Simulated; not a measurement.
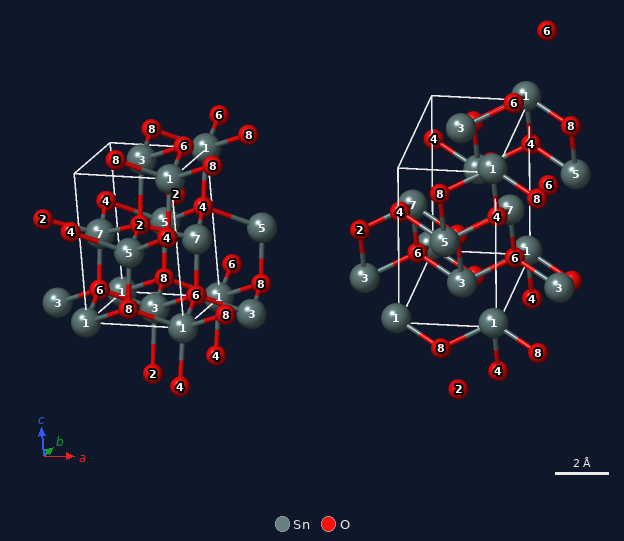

Two geometries of crystalline SnO (built on the BeS-216 type type), drawn at one scale. One is the start of a relaxation, the other its converged end. A ball-and-stick model of the cell of the calculation, reduced to other axes, seen slightly off an axis. Lengths and directions refer to the drawn axes.

These are results of DFT, PBEsol, plane waves, PAW, not measurements. Set-up: plane-wave cutoff 420 eV; k-point mesh 6 × 6 × 6; occupations fermi dirac; smearing width 0.05 eV; no spin polarisation; cell and atoms relaxed; force threshold 0.01 eV/Å; at most 120 steps.

### Which geometry has the lower energy?

The right one is the relaxed one. Case: shaken. The largest move relative to the cell is that of O8, 1.36 Å along [0 −1 −3]. Largest moves by element: O 1.36 Å, Sn 0.53 Å. The drawn cell changes as follows: a 3.791 → 3.797 Å (+0.1 %), b 6.588 → 6.087 Å (−7.6 %), c 6.635 → 6.087 Å (−8.3 %), α 110.9° → 77.6°, β 90.4° → 90.0°, γ 91.2° → 90.0°; the volume changes by −11.3 %. Near-neighbour distances that change, for instance: Sn5–O8 4.617 → 2.226 Å, O4–Sn7 4.517 → 2.226 Å, Sn1–O6 4.508 → 2.226 Å, O2–Sn3 4.334 → 2.226 Å. New bonds form, among them: O2–Sn3 (4.33 → 2.23 Å), O4–Sn7 (another periodic image) (4.52 → 2.23 Å), Sn1–O6 (another periodic image) (4.51 → 2.23 Å), Sn5–O8 (another periodic image) (4.62 → 2.23 Å). Bonds break, among them: O4–Sn7 (2.33 → 4.07 Å), Sn1–O6 (2.34 → 4.07 Å), Sn5–O8 (2.19 → 4.07 Å). Bond angles that change, for instance: O2–Sn5–O4 112.5° → 74.4°, O6–Sn3–O8 112.3° → 74.4°, O4–Sn1–O8 109.6° → 74.4°. Within 0.06 Å the space group is P1 at the start and P4/nmm at the end; at a tighter tolerance small leftover displacements or strains of the cell lower it. After 27 accepted moves (31 points after the start) the energy has fallen by 511 meV per atom. Largest force component: 0.54 eV/Å at the start, 0.0002 eV/Å at the end. Pressure: 0.61 GPa at the start and 0.00 GPa at the end. At 4 points the geometry stayed and the basis and grid were re-selected for the new cell (energy shift of 20.8 meV per atom at most each time).

The PBEsol relaxation behind this (8 atoms in its input) took 12 min of wall time on 2 threads of Intel Xeon Platinum 8488C (Sapphire Rapids), with a peak memory of 0.9 GiB. Command: `dft run input.yaml --threads 2 --pin off --max-ram 2211MiB --backend cpu --events-out ev --progress --plain --runs-dir out`. The host was shared, and the program was a development build.
